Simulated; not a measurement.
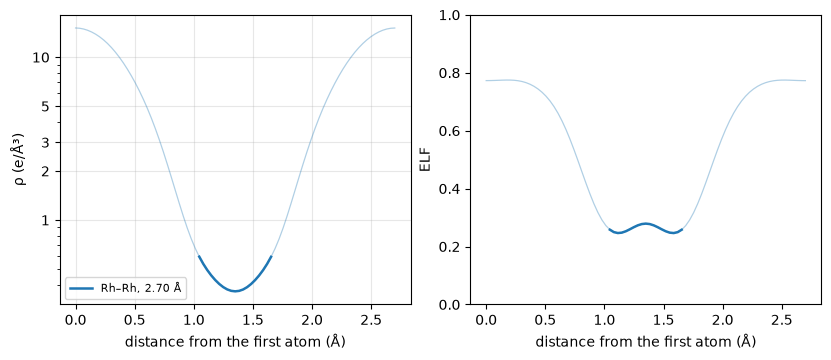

Figure. Rh. Valence charge density (pseudo) and ELF along straight lines between neighbouring atoms. Thin, pale parts lie inside the atomic spheres.

Space group P6₃/mmc (the run itself found C2/c); set up as Rh, beta-Sn type; a generated structure, not necessarily the stable one; the program warned that a starting moment wasn't kept; spin-polarised, but the moments vanished.

All numbers below come from DFT, PBE, plane waves (420 eV) with PAW, scalar-relativistic.

Core electrons are frozen (PAW), and the valence fields are smoothed inside the atomic spheres.

```cif
data_structure
_symmetry_space_group_name_H-M 'P 1'
_symmetry_Int_Tables_number 1
_cell_length_a 2.7236
_cell_length_b 2.7236
_cell_length_c 4.3898
_cell_angle_alpha 90.008
_cell_angle_beta 90.008
_cell_angle_gamma 119.999
_cell_volume 28.20
loop_
_atom_site_label
_atom_site_type_symbol
_atom_site_fract_x
_atom_site_fract_y
_atom_site_fract_z
_atom_site_occupancy
Rh1 Rh 0.66665 0.33335 0.75000 1
Rh2 Rh 0.33331 0.66669 0.25000 1
```

Q: What can be read from the curves?

A: Rh–Rh (2.70 Å): the density is about 0.36 e/Å³ at the midpoint; the ELF is about 0.30 at the midpoint; no shared electron pair shows on this line.

Run time: a run of the calculation behind this (2 atoms in its input) took 52 s (wall time) on 2 threads of Arm Neoverse V2, with a peak memory of 1.4 GiB. The command was `dft run input.yaml --threads 2 --pin off --max-ram 6144MiB --backend cpu --events-out ev --progress --plain --runs-dir out`. The host was shared with other jobs. The program was a development build.
